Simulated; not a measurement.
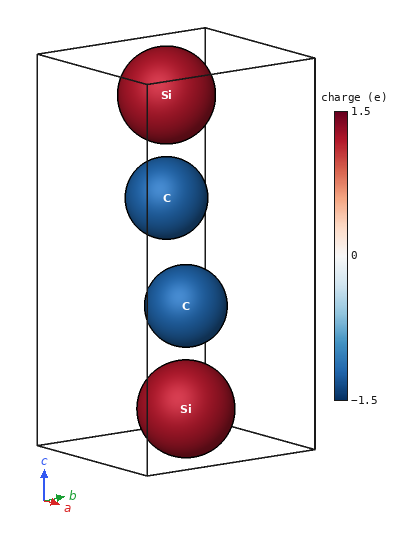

An orthographic spheres-only view of the structure, slightly off an axis. One simulation cell is outlined, and atoms on its boundary appear in each equivalent place. The atoms of this SiC cell are coloured by their Bader charge.

Level of theory and settings: DFT, PAW plane waves, PBE, a 420 eV plane-wave basis, Brillouin-zone sampling on a 10×10×6 mesh, Fermi-Dirac smearing of 0.1 eV, no spin polarisation. The pressure of the cell is 40 GPa.

Question: Interpret the colouring.

Answer: Most positive: Si; most negative: C. Charges: about Si +1.2 e; C -1.2 e.

The model is a generated cell, made by putting these elements into a known structure type (the compound may or may not exist in this form); its atoms and cell weren't optimised. A calculation with the program used it as input.

At this level of theory the cell isn't at rest (compressed, at 40 GPa and force components up to 20.9 eV/Å), so its distances can differ from those at equilibrium, the more so the softer the solid.

The run behind this (4 atoms in its input) needed 74 s of wall time on one thread (processor not recorded). The program was a development build.
